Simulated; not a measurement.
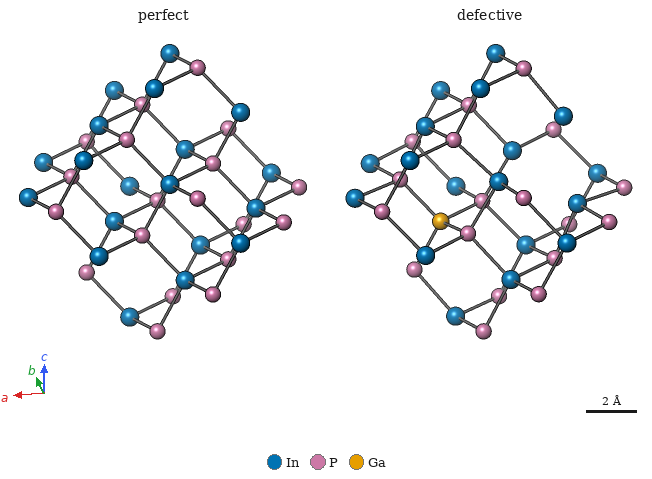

Left: perfect InP. Right: the same region with a pair of point defects, after relaxing the atoms in a supercell of 64 sites. A ball-and-stick model of the atoms within 5.7 Å of one point, seen from a free direction.

Theory: DFT, PBEsol, PAW, plane waves. Settings: plane-wave cutoff 420 eV; k-point mesh 1 × 1 × 1; mesh shifted by (0.25, 0.25, 0.25); collinear spin. Fermi-Dirac smearing of 0.01 eV. The axes drawn are those of the host's conventional cell.

> Which defect is it?

An indium atom is replaced by gallium and a phosphorus atom is taken out (a vacancy), the two sites 4.9 Å apart.

The charge state of the cell is 0.

> What does the relaxation do around it?

In the host the In atom has 4 P at 2.55 Å; the Ga atom ends with 4 P at 2.40 Å. Around the empty P site the host had 4 In at 2.55 Å; after relaxation the nearest atoms are 4 In at 2.28 to 2.33 Å. Of the host's atoms, an indium atom moves furthest from its site, by 0.27 Å. The cell's net moment is 1.00 μB.

Time and hardware: the PBEsol relaxation behind this (63 atoms in its input) took 4.9 s of wall time on one NVIDIA GB200 GPU, with 8 threads of Arm Neoverse V2. The machine was shared, and the program was a development build.
